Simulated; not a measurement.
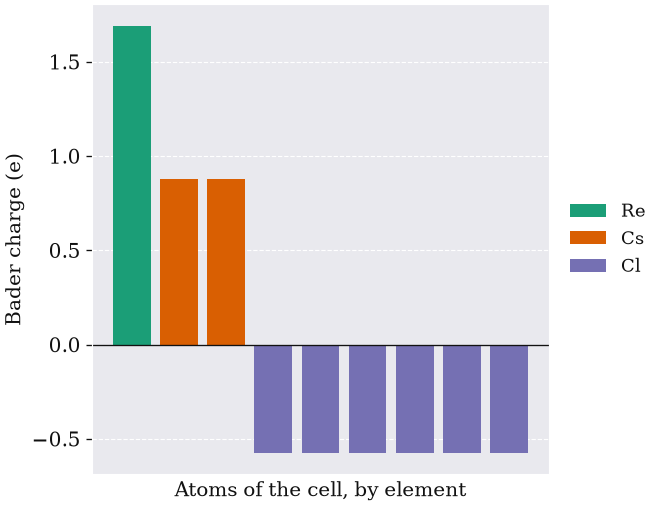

Bader charges of the atoms (positive: electrons lost).

Calculation on Cs₂ReCl₆, space group Fm-3m (No. 225), 9 atoms in the cell.

Method: DFT with r2SCAN, PAW plane waves, no spin polarisation, 6×6×6 k mesh, 500 eV cutoff, Gaussian smearing of 0.064 eV.

Which way does charge flow, and how much?

Answer. The Bader charges are Re +1.69 e, Cs +0.88 e and Cl −0.57 e. Summed over the cell, Cs gives up most (1.8 e) and Cl takes most (3.4 e).

The structure was built from a prototype or by substitution, so it need not be a known phase. The atoms aren't at rest in this cell (largest force 1.3 eV/Å), so the relaxed material can differ. Spin-orbit coupling is left out, which matters for Re.

The run behind this (9 atoms in its input) took 1.9 min of wall time on one thread of Arm Neoverse V2. The host was shared, so the time is rough. The program was a development build.
